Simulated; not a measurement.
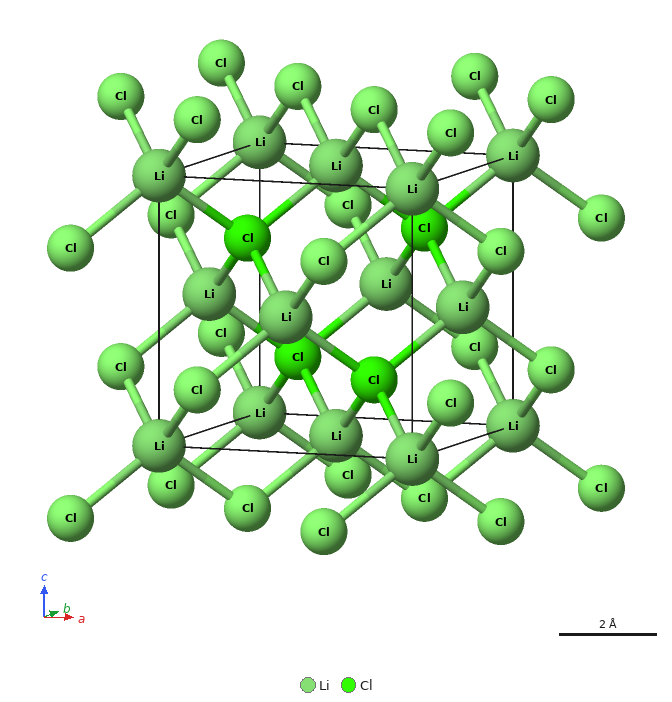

Figure 1. The structure as given in the input (ball-and-stick view of the cell 4 times as large as that of the calculation, set on its symmetry axes, seen slightly off an axis; neighbours outside the cell are drawn fainter). Near neighbours in the crystal (not all of them lie inside the picture): Li has 4 Cl at 2.43 Å; Cl has 4 Li at 2.43 Å.

## Band-structure calculation, with input and output: LiCl

- system: LiCl (2 atoms in the cell)
- method: DFT, r2SCAN, plane waves, PAW, no spin polarisation

The structure was built on a prototype by a generator. The geometry comes from this level: r2SCAN (a point of a series of strains). It belongs to a series of runs on one base structure; here: hydrostatic strain +2.8%.

## Log
```
scf.n_extra_bands = 4 over 5 filled bands (N_el = 10.0): the run solves 9 bands
Engine: dft, x86_64-unknown-linux-gnu
Pseudopotentials: kind: paw
Pseudopotential: Li, paw, valence charge 3, recommended cutoff 500 eV (meta_gga), Li.paw
Pseudopotential: Cl, paw, valence charge 7, recommended cutoff 500 eV (meta_gga), Cl.paw
Functional definition: r2SCAN
  parameter k0 = 0.174
  parameter k1 = 0.065
  parameter a1 = 4.9479
  exchange = r2scan_x(k0 = k0, k1 = k1, a1 = a1)
  correlation = r2scan_c
Crystal: 2 atoms, lattice volume = 44.394 Å³
Basis set: ecut = 500 eV, 1139 PW (Γ), exchange–correlation on 120×120×120 points (64 copies of the dense FFT grid, shifted against one another)
Bands: 9, of which v1, the nominal top of the filled ones, is band 5 counted from 1 (4 counted from 0)
Symmetry: 24 space group operations
Space group: F-43m (ITA 216), of the structure as read, at distance tolerance 3.5e-5 Å
k-points: 29 of 512 (time reversal used)
Non-local potential: Li, projectors of the file, l = 0: 3, l = 1: 2, l = 2: 1
Non-local potential: Cl, projectors of the file, l = 0: 2, l = 1: 2, l = 2: 2
PAW form: soft (Blöchl's): semilocal exchange-correlation on the pseudo side does not see the compensation charge
PAW frozen core: Cl, regenerated for the run's functional (the file was generated under x = pbe(κ = 0.804, μ = 0.2195149727645171), c = pbe(β = 0.06672455060314922))
PAW one-centre angular grid: Li, 302 points (default); XC on 327 of its mesh's 2665 points in the sphere
PAW one-centre angular grid: Cl, 302 points (default); XC on 160 Gauss nodes
Initial density: superposition of atomic densities (neutral atoms: chi_scale 0, normalization atom), corrected by the library's trained network
Initial wavefunctions: pseudopotential atomic-orbital guess
Functional: x = r2scan, c = r2scan; τ floored in thin density (d = 2e-4 eV/Å³)
SCF iter   1: F=—  HF=-1292.738608 eV  |F-HF|=—  |Δ(HF+E_count)|=         —  Δρ=3.94e-3  dr2=3.78e-3  dr2_τ=1.85e-3  ethr=1.77e-3  ⟨swp⟩=5.9  Hψ=1711  notcnv=0  defer=46
preconditioner: auto → none  [insulator: Δε(μ)=6.448 eV  Ē_g=14.554 eV  n_scr=8 (ndim 8)  ℏωp=15.8 eV  f_vac=0.054  ε∞_Penn≈2.2]
SCF iter   2: F=—  HF=-1292.759764 eV  |F-HF|=—  |Δ(HF+E_count)|=   2.12e-2  Δρ=1.72e-3  dr2=6.28e-4  dr2_τ=4.39e-5  ethr=3.78e-5  ⟨swp⟩=3.0  Hψ=775  notcnv=0  defer=51
SCF iter   3: F=—  HF=-1292.759934 eV  |F-HF|=—  |Δ(HF+E_count)|=   1.69e-4  Δρ=4.91e-4  dr2=5.17e-5  dr2_τ=9.35e-6  ethr=6.28e-6  ⟨swp⟩=2.0  Hψ=323  notcnv=0  defer=54
SCF iter   4: F=—  HF=-1292.759943 eV  |F-HF|=—  |Δ(HF+E_count)|=   9.37e-6  Δρ=2.76e-5  dr2=1.62e-7  dr2_τ=1.85e-8  ethr=5.17e-7  ⟨swp⟩=2.0  Hψ=407  notcnv=0  defer=28
iter 5 did not close the SCF: its close was put off for the readings that it lacked (scf_convergence_deferred on its scf_iter line)
SCF iter   5: F=-1292.759944 eV  HF=-1292.759944 eV  |F-HF|=1.23e-8  |Δ(HF+E_count)|=   5.85e-7  Δρ=6.03e-6  dr2=5.49e-9  dr2_τ=8.37e-10  ethr=1.62e-9  ⟨swp⟩=2.1  Hψ=380  notcnv=0  defer=40
SCF iter   6: F=-1292.759944 eV  HF=-1292.759944 eV  |F-HF|=2.46e-10  |Δ(HF+E_count)|=   1.32e-8  Δρ=6.85e-7  dr2=2.41e-10  dr2_τ=1.93e-11  ethr=5.49e-11  ⟨swp⟩=7.7  Hψ=1855  notcnv=0
SCF 1 converged in 6 iterations: F = -1292.759944 eV  dr2 = 2.41e-10
  greatest PAW one-centre occupation: 0.999 electrons in one spin orbital (limit 2), on the Li atom at site 0 (counted from 0), in its partial waves of l = 0
NSCF: frozen V_eff on 6 k-points
SCF converged after 6 iterations
Free energy (F): -1292.759944 eV
Harris-Foulkes:  -1292.759944 eV  (|F-HF|=2.46e-10)
Internal energy: -1292.759944 eV  (E = F + TS)
E sigma→0 (E₀):  -1292.759944 eV
Fermi energy:    -1.156164 eV
--- Per-component energies (eV) ---
  E_band       = -130.452853
  E_kinetic    = 182.640049
  E_local      = -411.651823  (includes V_loc(G=0)·N_el)
  E_nonlocal   = -4.995526
  E_hartree    = 128.512974
  E_xc         = -114.884139
  E_vxc        = -150.326375  (∫ρ·V_xc dr)
  E_paw        = -688.473955  (= ΣΔE_a)
  E_vpaw       = -11.404771  (= ΣTr[D̂ρ^β])
  E_aug_tail   = -0.000082  (compensation charges beyond the density's cutoff)
  E_vtau       = 8.259870  (kinetic-family band-sum trace: ∫τ·v_τ [+ j·A + Jᵃ·Aᵃ] dr)
  E_ewald      = -383.771034
  E_core_change = -0.136407  (= ΣΔE_core)
  E_smearing   = -0.000000  (= −TS)
  E_closure    = 0.000000  (closes the sum)
  Σ components = -1292.759944   (vs F -1292.759944, Δ=0.00e0)
--- Forces (eV/Å), atoms counted from 1 ---
  atom   1  Li     0.00000000    -0.00000000     0.00000000
  atom   2  Cl     0.00000000    -0.00000000     0.00000000
  max |Σ_I F_I| component: 1.48e-16 eV/Å
--- Stress (GPa, compression-positive) ---
       -1.829472       0.000000      -0.000000
       -0.000000      -1.829472       0.000000
       -0.000000       0.000000      -1.829472
  P = ⅓ Tr σ = -1.8295 GPa (-18.295 kbar)
--- Band table (eV; the first three rows and the last of 29) ---
  k-point 0: bands = ["-45.3683", "-14.2807", "-1.1562", "-1.1562", "-1.1562", "5.2571", "9.7164", "9.7164", "9.7164"]
  k-point 1: bands = ["-45.3682", "-14.2459", "-1.4801", "-1.1956", "-1.1956", "5.6537", "9.7602", "9.8782", "9.8782"]
  k-point 2: bands = ["-45.3678", "-14.1598", "-2.1573", "-1.2872", "-1.2872", "6.5335", "9.8128", "10.0597", "10.0597"]
  k-point 28: bands = ["-45.3670", "-13.9514", "-2.3930", "-2.1791", "-2.0027", "7.4245", "10.1011", "10.2244", "11.1085"]
```

## File rho_z.tsv
```
# z_ang	rho[e/angstrom^3]
# format = dft-planar-average/11
# lattice	0.000000000	2.810387625	2.810387625
# lattice	2.810387625	0.000000000	2.810387625
# lattice	2.810387625	2.810387625	0.000000000
# sites	2
# site	3	0.000000000	0.000000000	0.000000000
# site	17	1.405193813	1.405193813	1.405193813
0.000000	4.035249e-1
0.132483	4.266629e-1
0.264966	4.182608e-1
0.397449	3.978474e-1
0.529932	3.812229e-1
0.662415	3.724100e-1
0.794898	3.667941e-1
0.927381	3.608811e-1
1.059864	3.561696e-1
1.192346	3.529384e-1
1.324829	3.454679e-1
1.457312	3.258707e-1
1.589795	2.906126e-1
1.722278	2.435931e-1
1.854761	1.937803e-1
1.987244	1.490640e-1
2.119727	1.127114e-1
2.252210	8.476662e-2
2.384693	6.408481e-2
2.517176	4.927610e-2
2.649659	3.920367e-2
2.782142	3.296743e-2
2.914625	3.020277e-2
3.047108	3.101693e-2
3.179591	3.644005e-2
3.312074	5.231282e-2
3.444557	9.036046e-2
3.577039	1.587108e-1
3.709522	2.499645e-1
3.842005	3.404825e-1
```

## File v_z.tsv
```
# z_ang	v_es[eV]	v_tot[eV]
# format = dft-planar-average/11
# xc	r2scan
# density_cutoff_ev	2000
# datasets	Li=:simpson_from_first_knot:soft	Cl=:simpson_from_first_knot:soft:shift=0
# lattice	0.000000000	2.810387625	2.810387625
# lattice	2.810387625	0.000000000	2.810387625
# lattice	2.810387625	2.810387625	0.000000000
# sites	2
# site	3	0.000000000	0.000000000	0.000000000
# site	17	1.405193813	1.405193813	1.405193813
0.000000	5.495841e-2	-8.526753e0
0.132483	-7.387255e-1	-9.855823e0
0.264966	-1.550991e0	-1.108285e1
0.397449	-2.262070e0	-1.215443e1
0.529932	-2.779179e0	-1.287012e1
0.662415	-3.060845e0	-1.324233e1
0.794898	-3.124075e0	-1.346932e1
0.927381	-3.017684e0	-1.345000e1
1.059864	-2.722315e0	-1.307378e1
1.192346	-2.144535e0	-1.232177e1
1.324829	-1.282767e0	-1.116612e1
1.457312	-1.881111e-1	-9.678824e0
1.589795	1.083543e0	-7.919876e0
1.722278	2.427095e0	-6.007133e0
1.854761	3.679006e0	-4.178751e0
1.987244	4.651796e0	-2.612536e0
2.119727	5.247413e0	-1.459031e0
2.252210	5.548305e0	-6.504767e-1
2.384693	5.666382e0	-5.136192e-2
2.517176	5.646306e0	2.852125e-1
2.649659	5.522505e0	5.467206e-1
2.782142	5.313719e0	7.530873e-1
2.914625	5.049375e0	4.975569e-1
3.047108	4.715508e0	-8.769891e-2
3.179591	4.226698e0	-6.730966e-1
3.312074	3.589393e0	-1.506148e0
3.444557	2.881401e0	-2.774301e0
3.577039	2.157972e0	-4.283619e0
3.709522	1.444903e0	-5.797739e0
3.842005	7.616802e-1	-7.183394e0
```

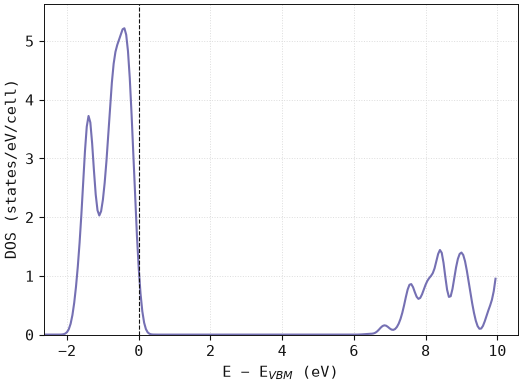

Figure 2. Density of states (the curve is built from the levels of the k mesh with Gaussians 0.3 eV wide, which also blur the band edges), with energies from the valence-band top. There is a gap of 6.41 eV on the k-point mesh. Small ripples come from the finite k-point mesh.

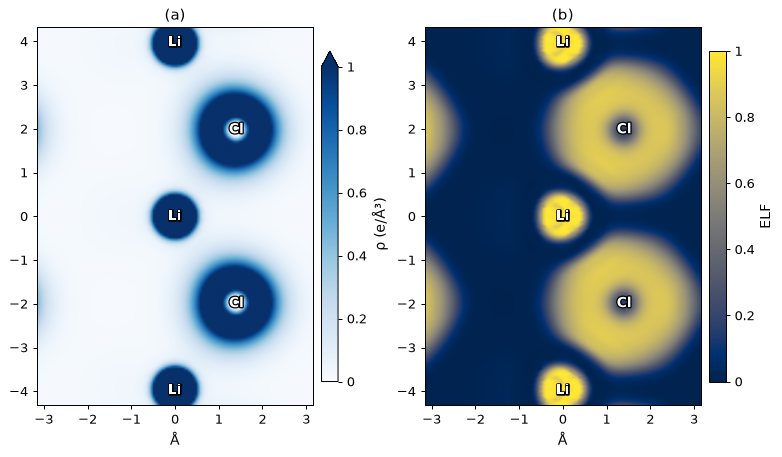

Figure 3. (a) valence charge density (pseudo); (b) electron localisation function on the (101) plane of the conventional cell. Atoms in the plane: Li and Cl. Li–Cl (2.43 Å): ρ is about 0.29 e/Å³ halfway; the ELF is about 0.85 at the midpoint. Away from the nuclei the density in this plane falls to 0.005 e/Å³ at its lowest. The strong features right at Li lie inside the PAW spheres (semicore, d or f shells) and say nothing about bonding. The plotted fields are those of the smooth pseudo-waves, so they aren't physical inside the PAW spheres.

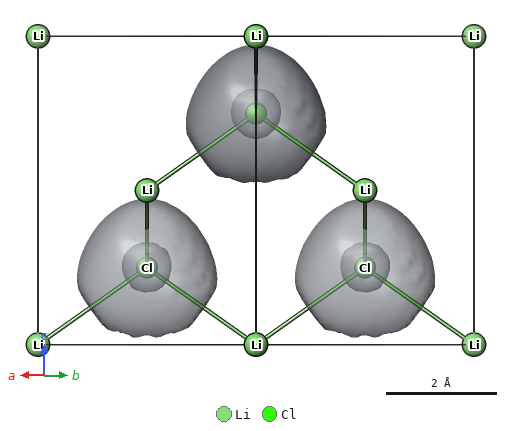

Figure 4. Isosurface of the ELF at 0.75 (grey), seen along [110]. Only the valence region is drawn (cores and ρ < 0.01 e/Å³ removed). Sticks mark near contacts. The outline is the cell set on symmetry axes. Values along some short contacts: Li–Cl (2.43 Å): the ELF is about 0.85 at the midpoint.

The run was set up as follows.

## Input
```yaml
crystal:
  lattice:
    - [0.0, 2.8103876251, 2.8103876251]
    - [2.8103876251, 0.0, 2.8103876251]
    - [2.8103876251, 2.8103876251, 0.0]
  atoms:
    - { symbol: Li, position: [0.0, 0.0, 0.0] }
    - { symbol: Cl, position: [0.25, 0.25, 0.25] }
kpoints:
  mp_grid: { grid: [8, 8, 8] }
  band_path:
    path:
      - [0.0, 0.0, 0.0]
      - [-0.5, -0.5, 0.0]
      - [-0.375, -0.375, 0.25]
      - [-0.375, 0.0, 0.375]
      - [0.0, 0.0, 0.5]
      - [-0.5, -0.25, 0.25]
    npoints: 1
hamiltonian:
  xc: r2scan
scf:
  occupations: { method: fixed }
  n_extra_bands: 4
output:
  forces: true
  stress: true
  eigenvalues: true
  write_density: true
  write_potential: true
  elf: true
  volumetric_format: npy
```

Run as:
```bash
dft run input.yaml --threads 4 --pin off --max-ram 3686MiB --backend cpu --events-out ev --progress --plain --runs-dir out
```

## Summary

```tsv
quantity	value
outcome	converged
space group (tolerance 0.01 Å)	F-43m (216)
electrons treated	10
free energy	−1292.7599 eV
Fermi energy	−1.156 eV
gap on the k-point mesh	6.41 eV
pressure	−1.83 GPa
largest force (length of the vector)	under 0.001 eV/Å
hardware	4 threads of Intel Xeon (Granite Rapids), 176 GiB of memory available, shared host
wall time	0.72 s (CPU time 2.2 s)
peak memory	0.46 GiB
```
